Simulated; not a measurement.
## InP: one change and its effect

System: InP (2 atoms in the cell).
Method of the first run: DFT, r2SCAN, plane waves, PAW, no spin polarisation.

The structure was built on a prototype by a generator. The geometry comes from this level: PBE. Text and figures count atoms from 1; the logs count them from 0 in places.

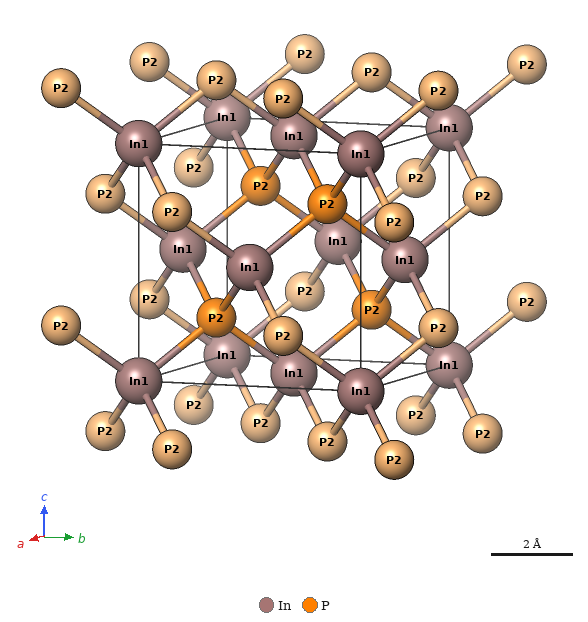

Figure 1. The starting structure (ball-and-stick view of the cell 4 times as large as that of the calculation, set on its symmetry axes, seen slightly off an axis; neighbours outside the cell are drawn fainter; atoms are numbered from 1 in the order of the input). Near neighbours in the crystal (not all of them lie inside the picture): In has 4 P at 2.58 Å; P has 4 In at 2.58 Å.

**Input file, the first run**
```yaml
crystal:
  lattice:
    - [0.0, 2.9791929059, 2.9791929059]
    - [2.9791929059, 0.0, 2.9791929059]
    - [2.9791929059, 2.9791929059, 0.0]
  atoms:
    - { symbol: In, position: [0.0, 0.0, 0.0] }
    - { symbol: P, position: [0.25, 0.25, 0.25] }
kpoints:
  mp_grid: { grid: [6, 6, 6] }
hamiltonian:
  xc: r2scan
scf:
  occupations: { method: fermi_dirac, width: 0.02 }
relax:
  f_tol: 0.005
  cell: {}
```

Launched with:
```bash
dft run input.yaml --threads 4 --pin off --max-ram 7372MiB --backend cpu --events-out ev --progress --plain --runs-dir out
```

Hardware: 4 threads of Arm Neoverse V1, 24 GiB of memory available, shared host.

**Output, shortened to warnings, some set-up lines, iterations and results (the first run)**
```
Basis set: ecut = 500 eV, 1363 PW (Γ), exchange–correlation on 128×128×128 points (64 copies of the dense FFT grid, shifted against one another)
Symmetry: 24 space group operations
k-points: 16 of 216 (time reversal used)
Initial density: superposition of atomic densities (neutral atoms: chi_scale 0, normalization atom), corrected by the library's trained network
[...]
SCF iter   1: F=—  HF=-6371.715549 eV  |F-HF|=—  |Δ(HF+E_count)|=         —  Δρ=6.85e-3  dr2=1.81e-2  dr2_τ=9.42e-3  ethr=1.77e-3  ⟨swp⟩=6.4  Hψ=1439  notcnv=0
SCF iter   2: F=—  HF=-6371.721630 eV  |F-HF|=—  |Δ(HF+E_count)|=   6.08e-3  Δρ=1.83e-3  dr2=2.09e-3  dr2_τ=1.15e-4  ethr=1.01e-4  ⟨swp⟩=3.0  Hψ=598  notcnv=0
SCF iter   3: F=—  HF=-6371.721626 eV  |F-HF|=—  |Δ(HF+E_count)|=   4.01e-6  Δρ=1.08e-3  dr2=3.76e-4  dr2_τ=1.12e-5  ethr=1.16e-5  ⟨swp⟩=3.0  Hψ=415  notcnv=0
SCF iter   4: F=—  HF=-6371.721715 eV  |F-HF|=—  |Δ(HF+E_count)|=   8.86e-5  Δρ=5.21e-4  dr2=8.61e-5  dr2_τ=1.44e-6  ethr=2.09e-6  ⟨swp⟩=1.4  Hψ=225  notcnv=0
SCF iter   5: F=—  HF=-6371.721727 eV  |F-HF|=—  |Δ(HF+E_count)|=   1.22e-5  Δρ=1.16e-4  dr2=4.09e-6  dr2_τ=7.61e-8  ethr=4.78e-7  ⟨swp⟩=2.2  Hψ=322  notcnv=0
[... 19 lines ...]
SCF iter   3: F=—  HF=-6371.729055 eV  |F-HF|=—  |Δ(HF+E_count)|=   5.32e-8  Δρ=3.92e-6  dr2=7.66e-9  dr2_τ=4.20e-10  ethr=2.35e-10  ⟨swp⟩=2.4  Hψ=305  notcnv=0
SCF iter   4: F=—  HF=-6371.729055 eV  |F-HF|=—  |Δ(HF+E_count)|=   2.20e-9  Δρ=6.17e-7  dr2=8.63e-11  dr2_τ=6.84e-12  ethr=4.25e-11  ⟨swp⟩=3.0  Hψ=369  notcnv=0
SCF iter   5: F=-6371.729055 eV  HF=-6371.729055 eV  |F-HF|=3.64e-12  |Δ(HF+E_count)|=  5.82e-11  Δρ=9.72e-8  dr2=3.20e-12  dr2_τ=5.43e-13  ethr=1.00e-12  ⟨swp⟩=6.9  Hψ=946  …
SCF 4 converged in 5 iterations: F = -6371.729055 eV  dr2 = 3.20e-12
relax step   4: F+E_penalty+E_count = -6371.72905518 eV  Δ(F+E_penalty+E_count) = +1.119e-4 eV  max|allowed force component| = 7.864e-17 eV/Å  Δτ_max = 0.0000 Å  P = -0.026 …
basis re-selected at this cell: Δ(F+E_penalty+E_count) = +1.119e-4 eV, ΔP = -0.001 GPa vs the last step (what re-selecting the basis moved, of the pressure what is left beyond the Pulay correction that the steps carried, after the strain that the cell walked since its last selection, with what the …
SCF converged after 5 iterations
Free energy (F): -6371.729055 eV
Harris-Foulkes:  -6371.729055 eV  (|F-HF|=3.64e-12)
Internal energy: -6371.729055 eV  (E = F + TS)
E sigma→0 (E₀):  -6371.729055 eV
Fermi energy:    7.047192 eV
--- Per-component energies (eV) ---
  E_band       = -66.032305
  E_kinetic    = 312.697552
  E_local      = -1414.037935  (includes V_loc(G=0)·N_el)
  E_nonlocal   = 401.516449
  E_hartree    = 558.470055
  E_xc         = -258.751859
  E_vxc        = -170.888752  (∫ρ·V_xc dr)
  E_paw        = -4761.413796  (= ΣΔE_a)
  E_vpaw       = -322.467660  (= ΣTr[D̂ρ^β])
  E_aug_tail   = 0.000008  (compensation charges beyond the density's cutoff)
  E_vtau       = 10.207983  (kinetic-family band-sum trace: ∫τ·v_τ [+ j·A + Jᵃ·Aᵃ] dr)
  E_ewald      = -1211.084232
  E_core_change = 0.874704  (= ΣΔE_core)
  E_smearing   = -0.000000  (= −TS)
  E_closure    = 0.000000  (closes the sum)
  Σ components = -6371.729055   (vs F -6371.729055, Δ=0.00e0)
--- Forces (eV/Å), atoms counted from 1 ---
  atom   1  In    -0.00000000    -0.00000000    -0.00000000
  atom   2  P     -0.00000000     0.00000000     0.00000000
  max |Σ_I F_I| component: 6.48e-17 eV/Å
--- Stress (GPa, compression-positive) ---
       -0.026067       0.000000       0.000000
        0.000000      -0.026067       0.000000
       -0.000000       0.000000      -0.026067
  P = ⅓ Tr σ = -0.0261 GPa (-0.261 kbar)
--- Relaxed structure (3 steps of the walk, 3 accepted, 1 SCFs on fresh bases) ---
  F+E_penalty+E_count = -6371.72905518 eV   max|allowed force component| = 7.864e-17 eV/Å   (the final SCF, on the basis selected at the relaxed cell)
  cell:  # Å, volume = 51.5428 Å³
    - [4.585834829606031e-34, 2.9537876370443583, 2.9537876370443583]
    - [2.9537876370443583, 1.1056957311383429e-32, 2.9537876370443583]
    - [2.9537876370443583, 2.9537876370443583, 9.375484540527884e-33]
  atoms:
    - { symbol: In, position: [-1.0235621441545816e-33, 1.0343364825141036e-33, 1.5515047237711555e-33] }
[...]
```

For the second run the input was changed thus:
```diff
-  xc: r2scan
+  xc: lda
```

Predict how the results change.

The total energies belong to different methods, so their difference says nothing on which is more stable or more accurate. The volume per atom goes from 25.77 to 24.73 Å³. The functional changes from r2SCAN to LDA. The SCF takes 26 iterations over all geometry steps against 21. The default cutoff goes from 500 to 420 eV with the change.

**Output, shortened to warnings, some set-up lines, iterations and results (the second run)**
```
Basis set: ecut = 420 eV, 1037 PW (Γ)
Symmetry: 24 space group operations
k-points: 16 of 216 (time reversal used)
Initial density: superposition of atomic densities (neutral atoms: chi_scale 0, normalization atom), corrected by the library's trained network
[...]
SCF iter   1: F=—  HF=-6183.504767 eV  |F-HF|=—  |Δ(HF+E_count)|=         —  Δρ=7.65e-3  dr2=3.53e-2  ethr=1.77e-3  ⟨swp⟩=6.6  Hψ=1419  notcnv=0
SCF iter   2: F=—  HF=-6183.492091 eV  |F-HF|=—  |Δ(HF+E_count)|=   1.27e-2  Δρ=2.90e-3  dr2=2.73e-3  ethr=1.96e-4  ⟨swp⟩=3.0  Hψ=451  notcnv=0
SCF iter   3: F=—  HF=-6183.491315 eV  |F-HF|=—  |Δ(HF+E_count)|=   7.76e-4  Δρ=9.11e-4  dr2=4.40e-4  ethr=1.52e-5  ⟨swp⟩=2.5  Hψ=430  notcnv=0
SCF iter   4: F=—  HF=-6183.491212 eV  |F-HF|=—  |Δ(HF+E_count)|=   1.03e-4  Δρ=2.76e-4  dr2=2.42e-5  ethr=2.44e-6  ⟨swp⟩=2.4  Hψ=281  notcnv=0
SCF iter   5: F=—  HF=-6183.491208 eV  |F-HF|=—  |Δ(HF+E_count)|=   3.94e-6  Δρ=2.28e-5  dr2=3.62e-7  ethr=1.35e-7  ⟨swp⟩=2.1  Hψ=269  notcnv=0
[... 26 lines ...]
SCF iter   3: F=—  HF=-6183.538066 eV  |F-HF|=—  |Δ(HF+E_count)|=   5.39e-8  Δρ=7.10e-6  dr2=1.19e-8  ethr=5.02e-10  ⟨swp⟩=2.8  Hψ=333  notcnv=0
SCF iter   4: F=—  HF=-6183.538066 eV  |F-HF|=—  |Δ(HF+E_count)|=   1.62e-9  Δρ=1.25e-6  dr2=8.00e-10  ethr=6.63e-11  ⟨swp⟩=2.0  Hψ=356  notcnv=0
SCF iter   5: F=-6183.538066 eV  HF=-6183.538066 eV  |F-HF|=3.64e-12  |Δ(HF+E_count)|=  2.05e-10  Δρ=3.56e-7  dr2=1.73e-11  ethr=1.00e-12  ⟨swp⟩=5.2  Hψ=1078  notcnv=0
SCF 5 converged in 5 iterations: F = -6183.538066 eV  dr2 = 1.73e-11
relax step   5: F+E_penalty+E_count = -6183.53806612 eV  Δ(F+E_penalty+E_count) = +6.297e-4 eV  max|allowed force component| = 8.327e-17 eV/Å  Δτ_max = 0.0000 Å  P = -0.011 …
basis re-selected at this cell: Δ(F+E_penalty+E_count) = +6.297e-4 eV, ΔP = -0.007 GPa vs the last step (what re-selecting the basis moved, of the pressure what is left beyond the Pulay correction that the steps carried, after the strain that the cell walked since its last selection, with what the …
SCF converged after 5 iterations
Free energy (F): -6183.538066 eV
Harris-Foulkes:  -6183.538066 eV  (|F-HF|=3.64e-12)
Internal energy: -6183.538066 eV  (E = F + TS)
E sigma→0 (E₀):  -6183.538066 eV
Fermi energy:    7.272462 eV
--- Per-component energies (eV) ---
  E_band       = -53.643327
  E_kinetic    = 315.011224
  E_local      = -1392.268835  (includes V_loc(G=0)·N_el)
  E_nonlocal   = 405.773034
  E_hartree    = 546.409254
  E_xc         = -274.596030
  E_vxc        = -161.882117  (∫ρ·V_xc dr)
  E_paw        = -4556.411462  (= ΣΔE_a)
  E_vpaw       = -313.095174  (= ΣTr[D̂ρ^β])
  E_aug_tail   = 0.000029  (compensation charges beyond the density's cutoff)
  E_ewald      = -1227.857167
  E_core_change = 0.401888  (= ΣΔE_core)
  E_smearing   = -0.000000  (= −TS)
  E_closure    = -0.000000  (closes the sum)
  Σ components = -6183.538066   (vs F -6183.538066, Δ=0.00e0)
--- Forces (eV/Å), atoms counted from 1 ---
  atom   1  In     0.00000000    -0.00000000    -0.00000000
  atom   2  P     -0.00000000    -0.00000000     0.00000000
  max |Σ_I F_I| component: 4.63e-17 eV/Å
--- Stress (GPa, compression-positive) ---
       -0.010567       0.000000       0.000000
        0.000000      -0.010567       0.000000
        0.000000       0.000000      -0.010567
  P = ⅓ Tr σ = -0.0106 GPa (-0.106 kbar)
--- Relaxed structure (4 steps of the walk, 4 accepted, 1 SCFs on fresh bases) ---
  F+E_penalty+E_count = -6183.53806612 eV   max|allowed force component| = 8.327e-17 eV/Å   (the final SCF, on the basis selected at the relaxed cell)
  cell:  # Å, volume = 49.4592 Å³
    - [5.40854583887251e-34, 2.91343792291757, 2.91343792291757]
    - [2.91343792291757, 1.1508900666510365e-32, 2.91343792291757]
    - [2.91343792291757, 2.91343792291757, 1.5094765739876364e-32]
  atoms:
    - { symbol: In, position: [-1.0114410135001198e-33, 1.3131224875667333e-33, 1.7036922530994026e-33] }
    - { symbol: P, position: [0.25, 0.25, 0.25] }
```

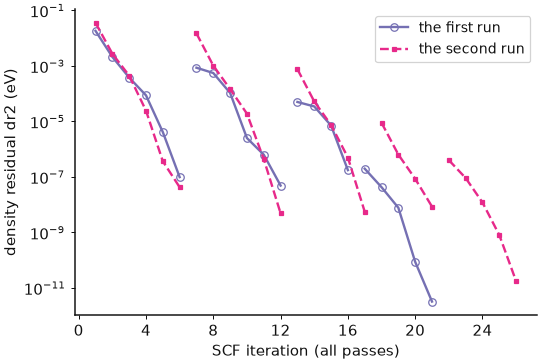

Figure 2. Convergence of the two runs: density residual dr2 against the SCF iteration. A break in a curve parts two SCF passes. The first run takes 21 iterations in all, and the second run takes 26.

**The two runs side by side**

| quantity | the first run | the second run |
| --- | --- | --- |
| outcome | converged | converged |
| free energy per atom (eV) | −3185.8645 | −3091.7690 |
| pressure (GPa) | −0.03 | −0.01 |
| volume per atom (Å³) | 25.77 | 24.73 |
| largest force (eV/Å) | 0.000 | 0.000 |
| SCF iterations | 21 | 26 |
| irreducible k-points | 16 | 16 |
| wall time (shared host) | 4.2 s | 2 s |
